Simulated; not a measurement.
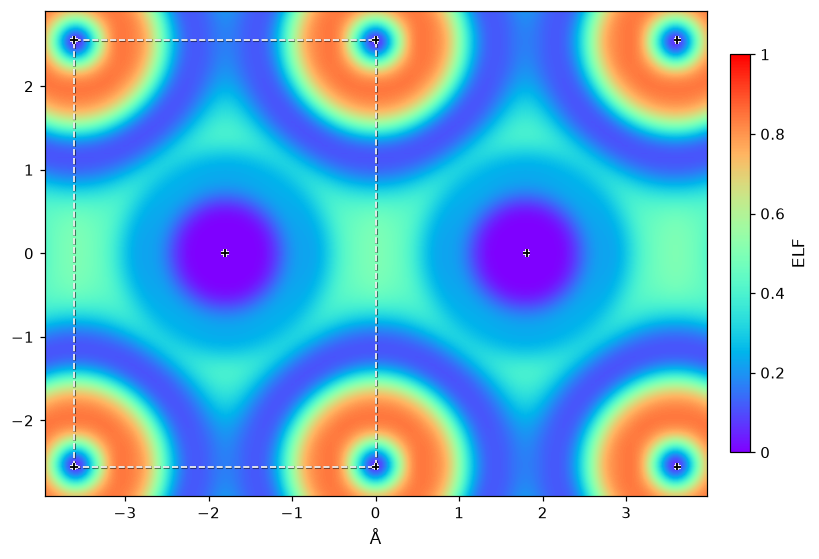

The electron localisation function on a plane through atoms (crosses mark nuclei in the plane).

The calculation used DFT PBE+U, scalar-relativistic, plane waves, PAW.

Candidates:
A. GdZn, a = 3.61 Å, b = 3.61 Å, c = 3.61 Å, α = 90.00°, β = 90.00°, γ = 90.00°. Space group Pm-3m; a generated structure, not necessarily the stable one; built by placing these elements on a known structure type; Hubbard U of 6 eV on Gd f only; spin-polarised.
B. GdB$_{2}$ (slab), a = 3.31 Å, b = 3.96 Å, c = 25.51 Å, α = 90.00°, β = 90.00°, γ = 90.00°. Built by placing these elements on a known structure type; Hubbard U of 6 eV on Gd f only; spin-polarised.

### Which candidate gave the map?

Candidate A: GdZn on the (11̄0) plane of the conventional cell, which holds Gd and Zn. Gd–Zn (3.13 Å): the ELF is about 0.15 at the midpoint; no localised pair shows between them.

Of two timed runs behind this (PBE+U single point; inputs of 2 to 12 atoms), the shorter took 1.4 s of wall time and the longer 3.2 min, on 4 threads of Arm Neoverse V2. The hosts were shared with other jobs. The program was a development build.
